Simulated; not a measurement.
# Geometry relaxation, with input and output: AlN (part 2 of 2)

AlN (R3m, 6 atoms in the cell); DFT PBE, scalar-relativistic, plane waves, PAW, no spin polarisation; cutoff 420 eV, 9×9×4 k-mesh, Gaussian smearing of 0.02 eV. The structure was built on a prototype by a generator; it need not be a known phase. It belongs to a series of runs on one base structure; here: stacking ABC.

Geometry of the input (Å; fractional positions):
```
3.1302  0.0000  0.0000
-1.5651  2.7108  0.0000
0.0000  0.0000  7.5272
Al 0.0000  0.0000  0.0000
N  0.0000  0.0000  0.2500
Al 0.3333  0.6667  0.3333
N  0.3333  0.6667  0.5833
Al 0.6667  0.3333  0.6667
N  0.6667  0.3333  0.9167
```

### What the program printed, continued
```
SCF iter   1: F=—  HF=-2772.633594 eV  |F-HF|=—  |Δ(HF+E_count)|=         —  Δρ=4.75e-5  dr2=1.09e-6  ethr=2.69e-9  ⟨swp⟩=2.2  Hψ=4418  notcnv=0
preconditioner: auto → none  [insulator: Δε(μ)=3.455 eV  Ē_g=13.009 eV  σ=0.020 eV  W_gap=1.00  n_scr=4 (ndim 8)  ℏωp=22.7 eV  f_vac=0.000  D(μ)=0.00/eV (n_scr^D=0)  ε∞_Penn≈4.1]
SCF iter   2: F=—  HF=-2772.633196 eV  |F-HF|=—  |Δ(HF+E_count)|=   3.97e-4  Δρ=2.08e-5  dr2=1.66e-7  ethr=2.69e-9  ⟨swp⟩=2.0  Hψ=1275  notcnv=0
iter 3 did not close the SCF: its close was put off for the readings that it lacked (scf_convergence_deferred on its scf_iter line)
SCF iter   3: F=-2772.633196 eV  HF=-2772.633196 eV  |F-HF|=1.98e-10  |Δ(HF+E_count)|=   3.58e-8  Δρ=2.30e-6  dr2=1.72e-9  ethr=6.94e-10  ⟨swp⟩=2.8  Hψ=1286  notcnv=0
iter 4 did not close the SCF: its close was put off for the readings that it lacked (scf_convergence_deferred on its scf_iter line)
SCF iter   4: F=-2772.633196 eV  HF=-2772.633196 eV  |F-HF|=3.68e-11  |Δ(HF+E_count)|=  6.52e-10  Δρ=7.08e-7  dr2=1.60e-10  ethr=7.15e-12  ⟨swp⟩=2.0  Hψ=1173  notcnv=0
iter 5 did not close the SCF: its close was put off for the readings that it lacked (scf_convergence_deferred on its scf_iter line)
SCF iter   5: F=-2772.633196 eV  HF=-2772.633196 eV  |F-HF|=8.64e-12  |Δ(HF+E_count)|=  7.78e-11  Δρ=2.21e-7  dr2=1.28e-11  ethr=1.00e-12  ⟨swp⟩=2.3  Hψ=1220  notcnv=0
SCF iter   6: F=-2772.633196 eV  HF=-2772.633196 eV  |F-HF|=9.09e-13  |Δ(HF+E_count)|=  1.14e-11  Δρ=2.87e-8  dr2=2.35e-13  ethr=1.00e-12  ⟨swp⟩=1.0  Hψ=1720  notcnv=0
SCF 6 converged in 6 iterations: F = -2772.633196 eV  dr2 = 2.35e-13
relax step   6: F+E_penalty+E_count = -2772.63319636 eV  Δ(F+E_penalty+E_count) = +1.631e-6 eV  max|allowed force component| = 3.491e-5 eV/Å  Δτ_max = 0.0001 Å  P = -0.002 GPa  Ω = 64.028 Å³  energy of the carried Pulay correction = -9.907e-6 eV  (6 SCF iters, dr2 threshold 2.91e-8 eV, accepted)
iter 1 solved again at ethr=1.61e-8 eV; its pass at ethr=3.10e-3 eV (dr2=3.87e-6 eV) is discarded
SCF iter   1: F=—  HF=-2772.633566 eV  |F-HF|=—  |Δ(HF+E_count)|=         —  Δρ=6.46e-6  dr2=1.04e-8  ethr=1.61e-8  ⟨swp⟩=3.0  Hψ=6700  notcnv=0
SCF iter   2: F=—  HF=-2772.633169 eV  |F-HF|=—  |Δ(HF+E_count)|=   3.97e-4  Δρ=3.67e-6  dr2=4.60e-9  ethr=4.32e-11  ⟨swp⟩=3.1  Hψ=1610  notcnv=0
SCF iter   3: F=—  HF=-2772.633169 eV  |F-HF|=—  |Δ(HF+E_count)|=  1.43e-10  Δρ=2.27e-6  dr2=1.43e-9  ethr=1.92e-11  ⟨swp⟩=1.0  Hψ=774  notcnv=0
SCF iter   4: F=—  HF=-2772.633169 eV  |F-HF|=—  |Δ(HF+E_count)|=  3.18e-10  Δρ=1.36e-6  dr2=4.53e-10  ethr=5.97e-12  ⟨swp⟩=1.0  Hψ=774  notcnv=0
iter 5 did not close the SCF: its close was put off for the readings that it lacked (scf_convergence_deferred on its scf_iter line)
SCF iter   5: F=-2772.633169 eV  HF=-2772.633169 eV  |F-HF|=9.09e-13  |Δ(HF+E_count)|=  2.89e-10  Δρ=6.25e-8  dr2=8.92e-13  ethr=1.89e-12  ⟨swp⟩=2.4  Hψ=1221  notcnv=0
SCF iter   6: F=-2772.633169 eV  HF=-2772.633169 eV  |F-HF|=9.09e-13  |Δ(HF+E_count)|=  4.55e-13  Δρ=2.25e-8  dr2=1.28e-13  ethr=1.00e-12  ⟨swp⟩=2.0  Hψ=2169  notcnv=0
SCF 7 converged in 6 iterations: F = -2772.633169 eV  dr2 = 1.28e-13
relax step   7: F+E_penalty+E_count = -2772.63316926 eV  Δ(F+E_penalty+E_count) = +2.710e-5 eV  max|allowed force component| = 3.378e-5 eV/Å  Δτ_max = 0.0000 Å  P = -0.002 GPa  Ω = 64.028 Å³  stress off target by 3.35e-3 GPa  SCF on the basis re-selected at this cell (its energy is not comparable with the rows above)  (6 SCF iters)
```

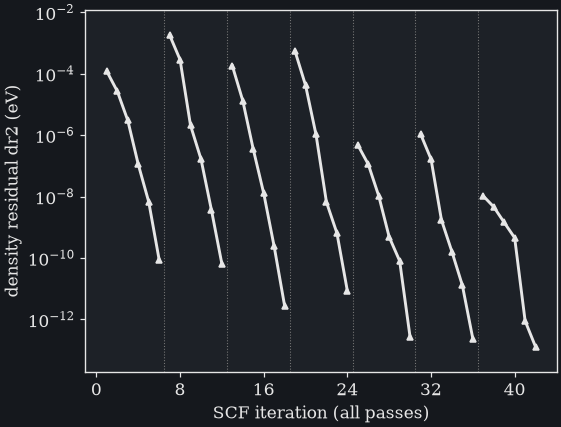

**Figure 1.** Convergence of the self-consistent field: density residual dr2 against the SCF iteration. The dotted lines part the SCF passes of the relaxation: geometry steps, rejected trials and re-solves on a re-selected basis. The 7 passes take 6 iterations each, 42 in all.

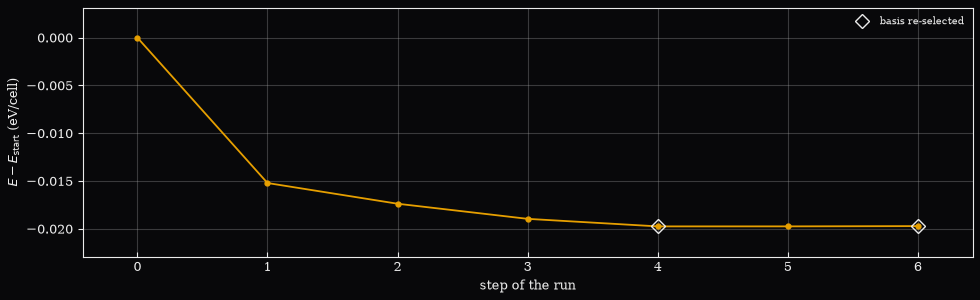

**Figure 2.** Progress of the relaxation, step by step (the first geometry is step 0 here and step 1 in the log).

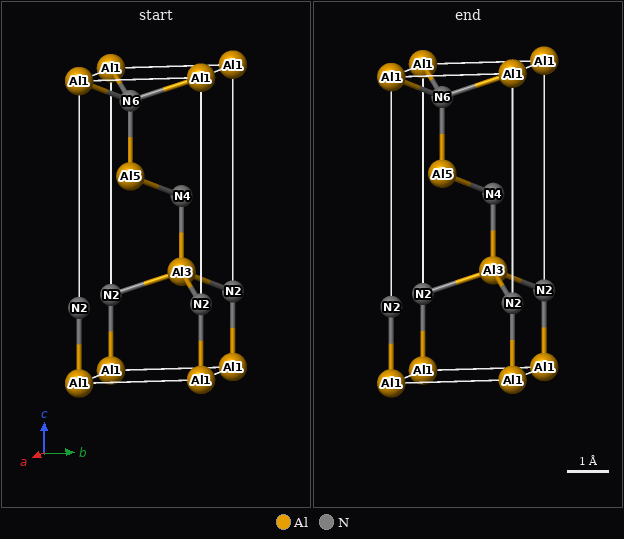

**Figure 3.** Before (left) and after (right) the relaxation, at one scale (ball-and-stick view of the cell of the calculation, seen slightly off an axis). After 4 geometry steps the energy has fallen by 19.7 meV per cell of the calculation. Largest force component: 0.19 eV/Å at the start, under 0.0001 eV/Å at the end. The pressure goes from 0.56 to 0.00 GPa. The atoms keep their places relative to the cell (all moves are under 0.005 Å). Cell: a = b 3.130 → 3.114 Å (−0.5 %), c 7.527 → 7.626 Å (+1.3 %). Volume +0.2 %. Among the contacts that change: Al1–N2 1.882 → 1.907 Å, Al1–N6 1.913 → 1.907 Å. The space group (tolerance 0.01 Å) goes from R3m (No. 160) to F-43m (No. 216). The energy change given includes the shifts at the re-selections in mid-walk, which come without any move. A last SCF at the same geometry on a re-selected plane-wave basis shifts the energy by +0.0 meV per cell of the calculation. (Atoms are counted from 1 in the order of the input.)

```
basis re-selected at this cell: Δ(F+E_penalty+E_count) = +2.710e-5 eV, ΔP = -0.000 GPa vs the last step (what re-selecting the basis moved, of the pressure what is left beyond the Pulay correction that the steps carried, after the strain that the cell walked since its last selection, with what the two solves' SCF thresholds leave and, on support functions, any second-order correction that the steps lacked; it is no measure of the basis error at this ecutwfc). This SCF's stress stands 3.35e-3 GPa from its target on what of the cell is left free (relax.cell.stress_tol is 5.00e-2 GPa) and its largest allowed force component is 3.38e-5 eV/Å (relax.f_tol is 1.00e-2 eV/Å): within both
SCF converged after 6 iterations
Free energy (F): -2772.633169 eV
Harris-Foulkes:  -2772.633169 eV  (|F-HF|=9.09e-13)
Internal energy: -2772.633169 eV  (E = F + TS)
E sigma→0 (E₀):  -2772.633169 eV
Fermi energy:    8.449091 eV
--- Per-component energies (eV) ---
  E_band       = 41.211702
  E_kinetic    = 475.343170
  E_local      = -675.003056  (includes V_loc(G=0)·N_el)
  E_nonlocal   = 165.906275
  E_hartree    = 233.543594
  E_xc         = -304.630007
  E_vxc        = -322.737877  (∫ρ·V_xc dr)
  E_paw        = -1785.101080  (= ΣΔE_a)
  E_vpaw       = -69.384295  (= ΣTr[D̂ρ^β])
  E_aug_tail   = 0.000291  (compensation charges beyond the density's cutoff)
  E_ewald      = -882.692355
  E_smearing   = -0.000000  (= −TS)
  E_closure    = 0.000000  (closes the sum)
  Σ components = -2772.633169   (vs F -2772.633169, Δ=0.00e0)
--- Forces (eV/Å), atoms counted from 1 ---
  atom   1  Al    -0.00000000    -0.00000000    -0.00003212
  atom   2  N      0.00000000     0.00000000     0.00003544
  atom   3  Al    -0.00000000    -0.00000000    -0.00003212
  atom   4  N      0.00000000     0.00000000     0.00003544
  atom   5  Al    -0.00000000    -0.00000000    -0.00003212
  atom   6  N      0.00000000     0.00000000     0.00003544
  max |Σ_I F_I| component: 9.94e-6 eV/Å
--- Stress (GPa, compression-positive) ---
       -0.003351       0.000000      -0.000000
        0.000000      -0.003351       0.000000
       -0.000000       0.000000       0.000146
  P = ⅓ Tr σ = -0.0022 GPa (-0.022 kbar)
--- Band table (eV; the first three rows and the last of 43) ---
  k-point 0: bands = ["-8.1090", "-6.7717", "-6.7717", "2.2440", "2.2440", "6.3539", "6.3539", "6.3539", "6.3539", "6.7213", "6.7213", "6.7216", "10.6968", "13.5223", "13.5223", "16.9304", "16.9304", "18.2852"]
  k-point 1: bands = ["-8.0100", "-7.2855", "-6.3226", "1.3249", "3.5017", "6.1311", "6.2746", "6.2746", "6.4687", "6.4687", "6.6854", "6.6854", "11.1891", "12.9696", "13.8028", "16.5545", "17.4856", "17.8666"]
  k-point 2: bands = ["-7.7235", "-7.7235", "-6.1357", "0.9780", "4.8822", "4.8822", "6.2464", "6.2464", "6.5905", "6.5905", "6.5905", "6.5905", "12.1293", "12.1293", "13.8863", "16.4184", "17.7184", "17.7184"]
  k-point 42: bands = ["-5.6568", "-5.6568", "-5.6568", "2.1796", "2.1796", "2.1796", "3.8390", "3.8390", "3.8390", "5.1074", "5.1074", "5.1074", "13.1474", "13.1474", "13.1474", "16.5925", "16.5925", "16.5925"]
--- Relaxed structure (5 steps of the walk, 5 accepted, 2 SCFs on fresh bases) ---
  F+E_penalty+E_count = -2772.63316926 eV   max|allowed force component| = 3.378e-5 eV/Å   (the final SCF, on the basis selected at the relaxed cell)
  cell:  # Å, volume = 64.0280 Å³
    - [3.113565503363108, 2.8714216979223974e-11, 5.362277520797207e-34]
    - [-1.5567827517064212, 2.6964268222449777, -3.592044828758277e-35]
    - [1.2894801414439365e-33, 6.4474007072196826e-34, 7.626466904194938]
  atoms:
    - { symbol: Al, position: [-6.793599083561832e-35, -2.762898166334185e-35, -1.1950746424358744e-6] }
    - { symbol: N, position: [4.567678821457611e-35, 3.55229764247404e-35, 0.25000119507464247] }
    - { symbol: Al, position: [0.33333333333333326, 0.6666666666666665, 0.3333321382586909] }
    - { symbol: N, position: [0.33333333333333326, 0.6666666666666665, 0.5833345284079756] }
    - { symbol: Al, position: [0.6666666666666666, 0.33333333333333326, 0.6666654715920243] }
    - { symbol: N, position: [0.6666666666666666, 0.33333333333333326, 0.916667861741309] }
--- Löwdin populations: 6 sites ---
  site symbol       q [e]
     0     Al      1.9351
     1      N      6.0049
     2     Al      1.9351
     3      N      6.0049
     4     Al      1.9351
     5      N      6.0049
  spilling = 0.007494 (of n_electrons = 24.000000)
```

### Trajectory as extended XYZ (Å, eV, eV/Å), 7 frames, from step=1 to step=7
```
6
Lattice="3.1302 0.0000 0.0000 -1.5651 2.7108 0.0000 0.0000 0.0000 7.5272" Properties=species:S:1:pos:R:3:forces:R:3 step=1 energy=-2772.61346 pressure_GPa=0.56
Al    0.0000    0.0000    0.0000    0.0000   0.0000  -0.1886
N     0.0000    0.0000    1.8818    0.0000   0.0000   0.1886
Al    0.0000    1.8072    2.5091    0.0000   0.0000  -0.1886
N     0.0000    1.8072    4.3909    0.0000   0.0000   0.1886
Al    1.5651    0.9036    5.0182    0.0000   0.0000  -0.1886
N     1.5651    0.9036    6.9000    0.0000   0.0000   0.1886
6
Lattice="3.1135 0.0000 0.0000 -1.5568 2.6964 0.0000 0.0000 0.0000 7.6180" Properties=species:S:1:pos:R:3:forces:R:3 step=2 energy=-2772.62866 pressure_GPa=0.23
Al    0.0000    0.0000    0.0064    0.0000   0.0000  -0.1929
N     0.0000    0.0000    1.8981    0.0000   0.0000   0.1929
Al    0.0000    1.7976    2.5458    0.0000   0.0000  -0.1929
N     0.0000    1.7976    4.4374    0.0000   0.0000   0.1929
Al    1.5568    0.8988    5.0851    0.0000   0.0000  -0.1929
N     1.5568    0.8988    6.9767    0.0000   0.0000   0.1929
6
Lattice="3.1138 0.0000 0.0000 -1.5569 2.6967 0.0000 0.0000 0.0000 7.6220" Properties=species:S:1:pos:R:3:forces:R:3 step=3 energy=-2772.63083 pressure_GPa=0.07
Al    0.0000    0.0000    0.0042    0.0000   0.0000  -0.1242
N     0.0000    0.0000    1.9013    0.0000   0.0000   0.1242
Al    0.0000    1.7978    2.5449    0.0000   0.0000  -0.1242
N     0.0000    1.7978    4.4420    0.0000   0.0000   0.1242
Al    1.5569    0.8989    5.0855    0.0000   0.0000  -0.1242
N     1.5569    0.8989    6.9826    0.0000   0.0000   0.1242
6
Lattice="3.1139 0.0000 0.0000 -1.5570 2.6967 0.0000 0.0000 0.0000 7.6243" Properties=species:S:1:pos:R:3:forces:R:3 step=4 energy=-2772.63241 pressure_GPa=-0.01
Al    0.0000    0.0000   -0.0001    0.0000   0.0000   0.0001
N     0.0000    0.0000    1.9062    0.0000   0.0000  -0.0001
Al    0.0000    1.7978    2.5413    0.0000   0.0000   0.0001
N     0.0000    1.7978    4.4476    0.0000   0.0000  -0.0001
Al    1.5570    0.8989    5.0827    0.0000   0.0000   0.0001
N     1.5570    0.8989    6.9890    0.0000   0.0000  -0.0001
6
Lattice="3.1139 0.0000 0.0000 -1.5570 2.6967 0.0000 0.0000 0.0000 7.6243" Properties=species:S:1:pos:R:3:forces:R:3 step=5 energy=-2772.63320 pressure_GPa=0.01
Al    0.0000    0.0000   -0.0001    0.0000   0.0000  -0.0001
N     0.0000    0.0000    1.9062    0.0000   0.0000   0.0001
Al    0.0000    1.7978    2.5413    0.0000   0.0000  -0.0001
N     0.0000    1.7978    4.4476    0.0000   0.0000   0.0001
Al    1.5570    0.8989    5.0827    0.0000   0.0000  -0.0001
N     1.5570    0.8989    6.9890    0.0000   0.0000   0.0001
6
Lattice="3.1136 0.0000 0.0000 -1.5568 2.6964 0.0000 0.0000 0.0000 7.6265" Properties=species:S:1:pos:R:3:forces:R:3 step=6 energy=-2772.63320 pressure_GPa=-0.00
Al    0.0000    0.0000    0.0000    0.0000   0.0000   0.0000
N     0.0000    0.0000    1.9066    0.0000   0.0000   0.0000
Al    0.0000    1.7976    2.5421    0.0000   0.0000   0.0000
N     0.0000    1.7976    4.4488    0.0000   0.0000   0.0000
Al    1.5568    0.8988    5.0843    0.0000   0.0000   0.0000
N     1.5568    0.8988    6.9909    0.0000   0.0000   0.0000
6
Lattice="3.1136 0.0000 0.0000 -1.5568 2.6964 0.0000 0.0000 0.0000 7.6265" Properties=species:S:1:pos:R:3:forces:R:3 step=7 energy=-2772.63317 pressure_GPa=-0.00
Al    0.0000    0.0000    0.0000    0.0000   0.0000   0.0000
N     0.0000    0.0000    1.9066    0.0000   0.0000   0.0000
Al    0.0000    1.7976    2.5421    0.0000   0.0000   0.0000
N     0.0000    1.7976    4.4488    0.0000   0.0000   0.0000
Al    1.5568    0.8988    5.0843    0.0000   0.0000   0.0000
N     1.5568    0.8988    6.9909    0.0000   0.0000   0.0000
```

### Key numbers

| quantity | value |
| --- | --- |
| outcome | converged |
| space group (tolerance 0.01 Å) | R3m (160) → F-43m (216) |
| electrons treated | 24 |
| free energy | −2772.6332 eV |
| Fermi energy | 8.449 eV |
| gap on the k-point mesh | 3.46 eV |
| pressure | 0.00 GPa |
| final volume | 64.03 Å³ |
| largest force (length of the vector) at the end | under 0.001 eV/Å |
| final cell | a = 3.114 Å, b = 3.114 Å, c = 7.626 Å, α = 90.00°, β = 90.00°, γ = 120.00° |
| hardware | 1 thread of Intel Xeon (Granite Rapids), 64 GiB of memory available, shared host |
| wall time | 20 s |
| peak memory | 0.41 GiB |
